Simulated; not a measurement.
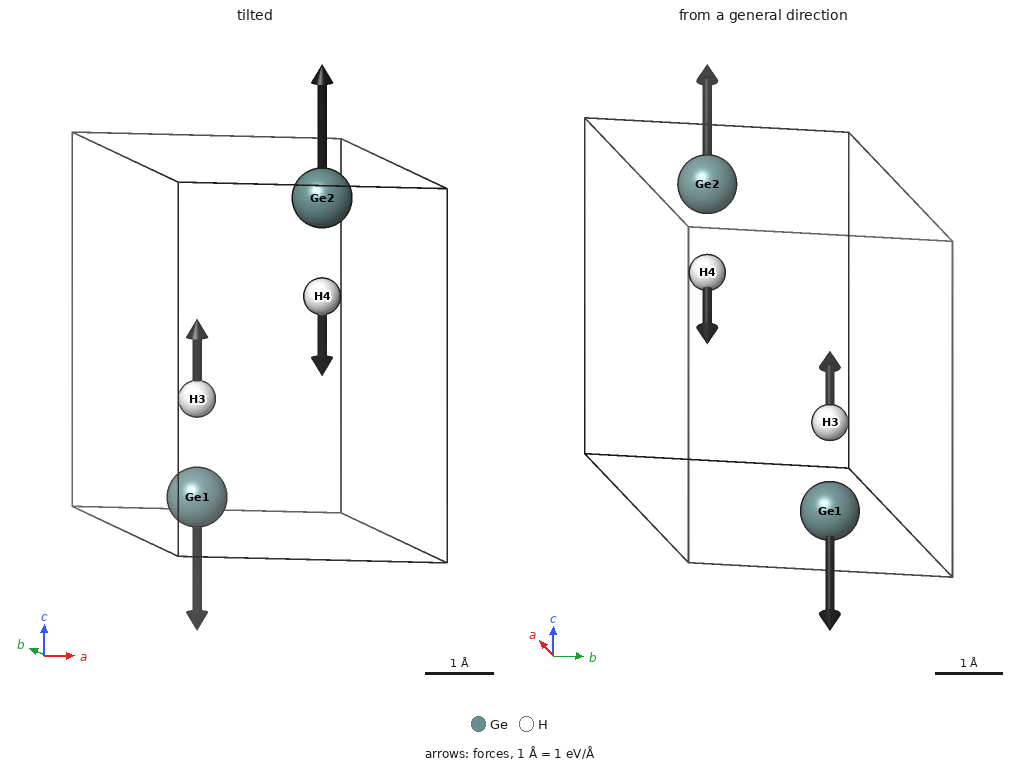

The crystal in a spheres-only representation, seen slightly off an axis and from a general direction. Atoms at the boundary of the simulation cell (the box) are drawn once for each face, edge or corner they touch. The arrows are the computed forces on the atoms.

System: GeH. Level of theory and settings: unnamed code, DFT, PAW plane waves, PBE, E_cut = 420 eV, k-point mesh 7×7×5, Fermi-Dirac smearing of 0.1 eV, no spin polarisation.

### Are the atoms in equilibrium?

No. The atoms still feel forces of up to about 1.6 eV/Å, far above a usual threshold of 0.01 to 0.03 eV/Å.

### Where does the largest force act?

Ge1 and Ge2, about 1.6 eV/Å.

### Give the mean magnitude of the force by element.

Mean magnitudes: about Ge 1.6 eV/Å, H 0.95 eV/Å.

Shown is a generated cell, made by putting these elements into a known structure type (the compound may or may not exist in this form), as it stood before any relaxation. A calculation with the program used it as input.

Run time: the run behind this (4 atoms in its input) took 49 s of wall time on one thread (processor not recorded). The program was a development build.
